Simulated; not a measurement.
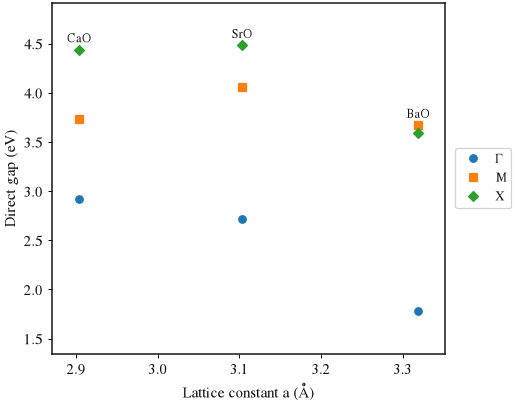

Direct gap at each named k point, for three CsCl-type crystals against the lattice constant, each in a cell relaxed with r2SCAN. All by the program with LDA, without spin-orbit coupling, no moments; potentials: built-in PAW set.

Q: How does the value at Γ change from Ca to Ba?

A: CaO 2.92, SrO 2.72 and BaO 1.78 eV: it falls at each step to the heavier element.

```
compound  a (Å)  k mesh  Γ (eV)  M (eV)  X (eV)  smallest gap found (eV)
     CaO  2.903   8×8×8    2.92    3.74    4.44                     2.62
     SrO  3.103   8×8×8    2.72    4.06    4.48                     2.67
     BaO  3.319   8×8×8    1.78    3.67    3.59                     1.78
```

The PAW data sets were made with another functional. LDA, GGA and most meta-GGA functionals understate gaps. The usual form of CaO is rocksalt. The usual form of SrO is rocksalt. BaO: spin-orbit coupling is left out, which matters for Ba. The usual form of BaO is rocksalt. In CaO and SrO the smallest gap is indirect or lies off these points.

Run times: 3 timed runs behind this (LDA single point; inputs of 2 atoms) took 0.66 to 6.5 s of wall time each, on 2 threads of Arm Neoverse V1 or Arm Neoverse V2 (where recorded). Some hosts were shared, and the program was a development build.
